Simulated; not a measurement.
**Two runs on Sc**

System: Sc (1 atom in the cell).
Method of run 1: DFT, r2SCAN, plane waves (500 eV) with PAW, scalar-relativistic, spin-polarised.

Text and figures count atoms from 1; the logs count them from 0 in places.

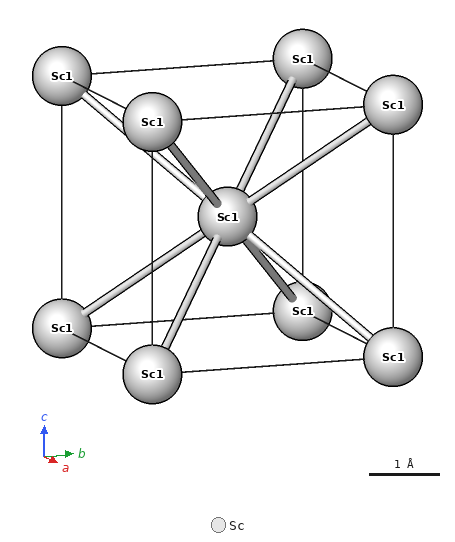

The input geometry (ball-and-stick view of the cell 2 times as large as that of the calculation, set on its symmetry axes, seen slightly off an axis; atoms are numbered from 1 in the order of the input).

## Input file, run 1
```yaml
crystal:
  lattice:
    - [-1.8460918887, 1.8460918887, 1.8460918887]
    - [1.8460918887, -1.8460918887, 1.8460918887]
    - [1.8460918887, 1.8460918887, -1.8460918887]
  atoms:
    - { symbol: Sc, position: [0.0, 0.0, 0.0], spin: 0.299 }
hamiltonian:
  xc: r2scan
  pseudopotentials:
    kind: paw
    paw:
      Sc: "pseudopotentials/Sc.paw"
basis:
  ecutwfc: 500
  fft_grid_basis: typed
kpoints:
  mp_grid: { grid: [20, 20, 20], shift: [0, 0, 0] }
magnetization:
  spin_polarized: true
scf:
  occupations: { method: fermi_dirac, width: 0.05 }
output:
  stress: true
  write_density: true
  write_potential: true
  elf: true
  volumetric_format: npy
```

Hardware: 2 threads of an Arm (aarch64) CPU, shared host.

## Output, shortened to warnings, some set-up lines, iterations and results (run 1)
```
Basis set: ecut = 500 eV, 627 PW (Γ), exchange–correlation on 96×96×96 points (64 copies of the dense FFT grid, shifted against one another)
Symmetry: 48 space group operations
k-points: 256 of 8000
Initial density: superposition of atomic densities (chi_scale 0.1, normalization cell)
[...]
SCF iter   1: F=—  HF=-2140.569425 eV  |F-HF|=—  |Δ(HF+E_count)|=         —  Δρ=2.23e-2 (↑2.23e-2 ↓1.16e-2)  dr2=3.74e-1  dr2_τ=1.23e-3  dr2_m=8.37e-3  M=0.261 μB ∫|m|=0.261 …
SCF iter   2: F=—  HF=-2140.519035 eV  |F-HF|=—  |Δ(HF+E_count)|=   5.04e-2  Δρ=8.63e-3 (↑8.63e-3 ↓8.25e-3)  dr2=8.91e-2  dr2_τ=4.76e-4  dr2_m=4.10e-4  M=0.320 μB ∫|m|=0.320 …
SCF iter   3: F=—  HF=-2140.491472 eV  |F-HF|=—  |Δ(HF+E_count)|=         —  Δρ=4.43e-3 (↑4.43e-3 ↓3.44e-3)  dr2=7.00e-3  dr2_τ=2.05e-4  dr2_m=8.11e-4  M=0.337 μB ∫|m|=0.337 …
SCF iter   4: F=—  HF=-2140.498538 eV  |F-HF|=—  |Δ(HF+E_count)|=   7.07e-3  Δρ=2.56e-3 (↑2.56e-3 ↓2.40e-3)  dr2=3.29e-3  dr2_τ=8.43e-5  dr2_m=7.59e-5  M=0.357 μB ∫|m|=0.357 …
SCF iter   5: F=—  HF=-2140.504804 eV  |F-HF|=—  |Δ(HF+E_count)|=   6.27e-3  Δρ=8.17e-4 (↑8.17e-4 ↓7.40e-4)  dr2=2.21e-4  dr2_τ=7.38e-6  dr2_m=3.88e-5  M=0.405 μB ∫|m|=0.405 …
[... 5 lines ...]
SCF iter  11: F=—  HF=-2140.506258 eV  |F-HF|=—  |Δ(HF+E_count)|=   1.98e-7  Δρ=1.37e-5 (↑1.26e-5 ↓1.37e-5)  dr2=1.59e-8  dr2_τ=2.25e-9  dr2_m=2.75e-8  M=0.521 μB ∫|m|=0.521 …
SCF iter  12: F=—  HF=-2140.506259 eV  |F-HF|=—  |Δ(HF+E_count)|=   5.75e-7  Δρ=5.46e-6 (↑4.99e-6 ↓5.46e-6)  dr2=5.87e-10  dr2_τ=2.93e-10  dr2_m=6.14e-9  M=0.519 μB …
SCF iter  13: F=—  HF=-2140.506259 eV  |F-HF|=—  |Δ(HF+E_count)|=   4.14e-8  Δρ=6.97e-7 (↑6.32e-7 ↓6.97e-7)  dr2=2.58e-11  dr2_τ=6.16e-12  dr2_m=7.59e-11  M=0.519 μB …
SCF iter  14: F=-2140.506259 eV  HF=-2140.506259 eV  |F-HF|=1.09e-9  |Δ(HF+E_count)|=  8.80e-10  Δρ=4.12e-7 (↑3.26e-7 ↓4.12e-7)  dr2=1.68e-11  dr2_τ=1.94e-12  dr2_m=2.10e-11  …
SCF 1 converged in 14 iterations: F = -2140.506259 eV  dr2 = 1.68e-11
this state was not tested for a lower state beside it, because the mixer in use, unlike msr1, does not test its closes by its own steps (another_mixer; see scf.mixing.algorithm and scf.lower_state_search)
SCF converged after 14 iterations
Magnetization: 0.5184 μB (5.7592 up, 5.2408 down)
Absolute magnetization: 0.5184 μB (∫|ρ↑−ρ↓|, with the PAW one-centre terms)
Spin contamination: 0.0006 ħ² per cell (⟨S²⟩ above its minimum at these occupations)
Per-site moments (μB) at R_I (Å): [(0.2993688327644185, 1.3189790405010404)]
Free energy (F): -2140.506259 eV
Harris-Foulkes:  -2140.506259 eV  (|F-HF|=1.09e-9)
Internal energy: -2140.491105 eV  (E = F + TS)
E sigma→0 (E₀):  -2140.498682 eV
Entropy (-TS):   -0.015154 eV (-15.154 meV/atom)
Fermi energy:    9.159458 eV
--- Per-component energies (eV) ---
  E_band       = -183.583221
  E_kinetic    = 259.606666
  E_local      = -846.356690  (includes V_loc(G=0)·N_el)
  E_nonlocal   = 81.585188
  E_hartree    = 287.222607
  E_xc         = -99.816258
  E_vxc        = -141.018172  (∫ρ·V_xc dr)
  E_paw        = -963.809321  (= ΣΔE_a)
  E_vpaw       = -121.123208  (= ΣTr[D̂ρ^β])
  E_aug_tail   = 0.000005  (compensation charges beyond the density's cutoff)
  E_vtau       = 9.277867  (kinetic-family band-sum trace: ∫τ·v_τ [+ j·A + Jᵃ·Aᵃ] dr)
  E_ewald      = -858.684810
  E_core_change = -0.238492  (= ΣΔE_core)
  E_smearing   = -0.015154  (= −TS)
  E_closure    = 0.000000  (closes the sum)
  Σ components = -2140.506259   (vs F -2140.506259, Δ=0.00e0)
--- Stress (GPa, compression-positive) ---
       -0.008347      -0.000000       0.000000
        0.000000      -0.008347      -0.000000
       -0.000000       0.000000      -0.008347
  P = ⅓ Tr σ = -0.0083 GPa (-0.083 kbar)
```

For run 2 the input was changed thus:
```diff
-    - { symbol: Sc, position: [0.0, 0.0, 0.0], spin: 0.299 }
+    - { symbol: Sc, position: [0.0, 0.0, 0.0], spin: 0.305 }
-output:
-  stress: true
-  write_density: true
-  write_potential: true
-  elf: true
-  volumetric_format: npy
```

What does this change do to the results?

The energy is the same within 0.01 meV per atom. The number of SCF iterations is the same.

## Output, shortened to warnings, some set-up lines, iterations and results (run 2)
```
Basis set: ecut = 500 eV, 627 PW (Γ), exchange–correlation on 96×96×96 points (64 copies of the dense FFT grid, shifted against one another)
Symmetry: 48 space group operations
k-points: 256 of 8000
Initial density: superposition of atomic densities (chi_scale 0.1, normalization cell)
[...]
SCF iter   1: F=—  HF=-2140.568659 eV  |F-HF|=—  |Δ(HF+E_count)|=         —  Δρ=2.24e-2 (↑2.24e-2 ↓1.15e-2)  dr2=3.74e-1  dr2_τ=1.24e-3  dr2_m=8.71e-3  M=0.266 μB ∫|m|=0.266 …
SCF iter   2: F=—  HF=-2140.518785 eV  |F-HF|=—  |Δ(HF+E_count)|=   4.99e-2  Δρ=8.63e-3 (↑8.63e-3 ↓8.25e-3)  dr2=8.90e-2  dr2_τ=4.76e-4  dr2_m=4.24e-4  M=0.326 μB ∫|m|=0.326 …
SCF iter   3: F=—  HF=-2140.491512 eV  |F-HF|=—  |Δ(HF+E_count)|=         —  Δρ=4.43e-3 (↑4.43e-3 ↓3.45e-3)  dr2=7.01e-3  dr2_τ=2.04e-4  dr2_m=8.23e-4  M=0.343 μB ∫|m|=0.343 …
SCF iter   4: F=—  HF=-2140.498589 eV  |F-HF|=—  |Δ(HF+E_count)|=   7.08e-3  Δρ=2.55e-3 (↑2.55e-3 ↓2.40e-3)  dr2=3.30e-3  dr2_τ=8.43e-5  dr2_m=7.57e-5  M=0.363 μB ∫|m|=0.363 …
SCF iter   5: F=—  HF=-2140.504829 eV  |F-HF|=—  |Δ(HF+E_count)|=   6.24e-3  Δρ=8.18e-4 (↑8.18e-4 ↓7.41e-4)  dr2=2.26e-4  dr2_τ=7.46e-6  dr2_m=3.74e-5  M=0.411 μB ∫|m|=0.411 …
[... 5 lines ...]
SCF iter  11: F=—  HF=-2140.506259 eV  |F-HF|=—  |Δ(HF+E_count)|=   2.03e-7  Δρ=1.23e-5 (↑1.13e-5 ↓1.23e-5)  dr2=1.29e-8  dr2_τ=1.81e-9  dr2_m=2.20e-8  M=0.520 μB ∫|m|=0.520 …
SCF iter  12: F=—  HF=-2140.506259 eV  |F-HF|=—  |Δ(HF+E_count)|=   4.77e-7  Δρ=4.53e-6 (↑4.12e-6 ↓4.53e-6)  dr2=4.59e-10  dr2_τ=1.98e-10  dr2_m=4.19e-9  M=0.519 μB …
SCF iter  13: F=—  HF=-2140.506259 eV  |F-HF|=—  |Δ(HF+E_count)|=   3.04e-8  Δρ=6.57e-7 (↑5.97e-7 ↓6.57e-7)  dr2=2.34e-11  dr2_τ=5.54e-12  dr2_m=6.71e-11  M=0.519 μB …
SCF iter  14: F=-2140.506259 eV  HF=-2140.506259 eV  |F-HF|=1.07e-9  |Δ(HF+E_count)|=  8.05e-10  Δρ=4.34e-7 (↑3.46e-7 ↓4.34e-7)  dr2=1.62e-11  dr2_τ=2.08e-12  dr2_m=2.57e-11  …
SCF 1 converged in 14 iterations: F = -2140.506259 eV  dr2 = 1.62e-11
this state was not tested for a lower state beside it, because the mixer in use, unlike msr1, does not test its closes by its own steps (another_mixer; see scf.mixing.algorithm and scf.lower_state_search)
SCF converged after 14 iterations
Magnetization: 0.5184 μB (5.7592 up, 5.2408 down)
Absolute magnetization: 0.5184 μB (∫|ρ↑−ρ↓|, with the PAW one-centre terms)
Spin contamination: 0.0006 ħ² per cell (⟨S²⟩ above its minimum at these occupations)
Per-site moments (μB) at R_I (Å): [(0.29937159226508303, 1.3189790405010404)]
Free energy (F): -2140.506259 eV
Harris-Foulkes:  -2140.506259 eV  (|F-HF|=1.07e-9)
Internal energy: -2140.491105 eV  (E = F + TS)
E sigma→0 (E₀):  -2140.498682 eV
Entropy (-TS):   -0.015154 eV (-15.154 meV/atom)
Fermi energy:    9.159457 eV
--- Per-component energies (eV) ---
  E_band       = -183.583219
  E_kinetic    = 259.606668
  E_local      = -846.356697  (includes V_loc(G=0)·N_el)
  E_nonlocal   = 81.585189
  E_hartree    = 287.222612
  E_xc         = -99.816259
  E_vxc        = -141.018173  (∫ρ·V_xc dr)
  E_paw        = -963.809322  (= ΣΔE_a)
  E_vpaw       = -121.123210  (= ΣTr[D̂ρ^β])
  E_aug_tail   = 0.000005  (compensation charges beyond the density's cutoff)
  E_vtau       = 9.277868  (kinetic-family band-sum trace: ∫τ·v_τ [+ j·A + Jᵃ·Aᵃ] dr)
  E_ewald      = -858.684810
  E_core_change = -0.238492  (= ΣΔE_core)
  E_smearing   = -0.015154  (= −TS)
  E_closure    = 0.000000  (closes the sum)
  Σ components = -2140.506259   (vs F -2140.506259, Δ=0.00e0)
```

## The two runs side by side

```tsv
quantity	run 1	run 2
outcome	converged	converged
free energy per atom (eV)	−2140.5063	−2140.5063
energy per atom, smearing taken to zero (eV)	−2140.4987	−2140.4987
net moment of the cell (μB)	0.52	0.52
absolute moment of the cell (μB)	0.52	0.52
pressure (GPa)	−0.01	–
SCF iterations	14	14
irreducible k-points	256	256
plane waves at Γ	627	627
wall time (shared host)	11 s	8.7 s
```

For both runs: Warnings: no lower state was ruled out.

Hardware used for the timed run behind this: 2 threads of Arm Neoverse V1. The machine was shared, and the program was a development build.
